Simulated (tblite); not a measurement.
**GaAs: single-point calculation**

- system: GaAs (F-43m, 2 atoms in the cell)
- method: with the settings of its input (tblite 0.8.0)

The structure was built on a prototype by a generator. The geometry comes from this level: r2SCAN. It belongs to a series of runs on one base structure; here: accuracy = 10.0.

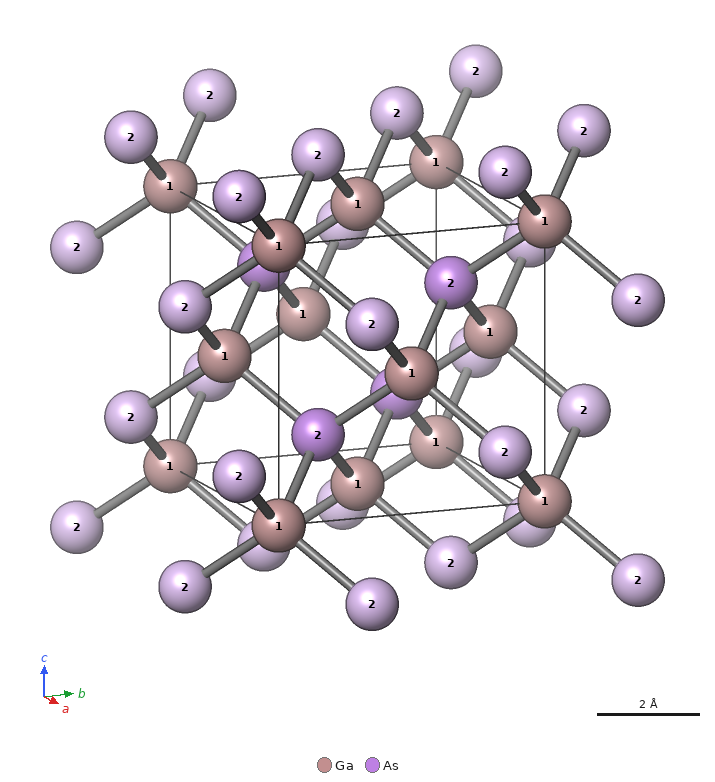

The structure as given in the input (ball-and-stick view of the cell 4 times as large as that of the calculation, set on its symmetry axes, seen slightly off an axis; neighbours outside the cell are drawn fainter; atoms are numbered from 1 in the order of the input). Near neighbours in the crystal (not all of them lie inside the picture): Ga has 4 As at 2.45 Å; As has 4 Ga at 2.45 Å.

Input file
```python
import json
from ase import Atoms
from ase.build import make_supercell
from ase.units import Bohr, GPa, Hartree
from tblite.interface import Calculator

atoms = Atoms(['Ga', 'As'],
              cell=[[0.0, 2.833085, 2.833085], [2.833085, 0.0, 2.833085], [2.833085, 2.833085, 0.0]],
              scaled_positions=[[-0.0, 0.0, 0.0], [0.25, 0.25, 0.25]],
              pbc=True)
cluster = make_supercell(atoms, [[-2, 2, 2], [-2, -2, 2], [2, -2, 2]])
calc = Calculator('GFN2-xTB', cluster.numbers, cluster.positions / Bohr, lattice=cluster.cell[:] / Bohr, periodic=cluster.pbc)
calc.set('temperature', 0.02 / Hartree)
calc.set('max-iter', 150)
calc.set('accuracy', 10.0)
res = calc.singlepoint()
levels = res.get('orbital-energies') * Hartree
nv = round(res.get('orbital-occupations').sum() / 2)
cells = len(cluster) // len(atoms)
out = {'energy_per_cell': res.get('energy') * Hartree / cells, 'homo': levels[nv - 1], 'lumo': levels[nv],
       'stress': (-res.get('virial') * Hartree / cluster.get_volume() / GPa).tolist(), 'charges': res.get('charges')[:len(atoms)].tolist(), 'electrons': 2 * nv / cells}
json.dump(out, open('results.json', 'w'))
for key, value in out.items():
    print(key, value)
```

Run on 1 thread of Arm Neoverse V1, 24 GiB of memory available, shared host.

Launch command:
```bash
python run.py
```

Log
```
------------------------------------------------------------
  cycle        total energy    energy error   density error
------------------------------------------------------------
      1     -111.3042527079  -1.1171368E+02   2.1220171E-01
      2     -113.9935475652  -2.6892949E+00   1.4856414E-01
      3     -114.7288913501  -7.3534378E-01   7.3790401E-02
      4     -114.7040003931   2.4890957E-02   4.7403033E-02
      5     -114.7601249118  -5.6124519E-02   5.7740497E-03
      6     -114.7605412103  -4.1629854E-04   2.3182226E-03
      7     -114.7604947867   4.6423678E-05   2.9162084E-03
      8     -114.7605673440  -7.2557356E-05   2.8316598E-04
      9     -114.7605689091  -1.5651101E-06   1.6991248E-04
------------------------------------------------------------

 total:                                   4.268 sec
energy_per_cell -97.58731690506305
homo -8.494215681242176
lumo -5.827086259586466
stress [[9.090898740468148, -2.2760200788896003e-06, 2.2760206839396654e-06], [-2.2760200786225198e-06, 9.090898740468353, 2.27601978869392e-06], [2.2760206838214056e-06, 2.2760197887809657e-06, 9.090898740468019]]
charges [-0.038609994122870916, 0.03858264097623264]
electrons 8.0
```

Results in brief

```tsv
quantity	value
outcome	converged
space group (tolerance 0.01 Å)	F-43m (216)
electrons treated	8
total energy	−97.5873 eV
band gap	2.67 eV
pressure	9.09 GPa
wall time	4.9 s
peak memory	0.13 GiB
```

Remarks

Settings noted for this run: accuracy = 10.0.
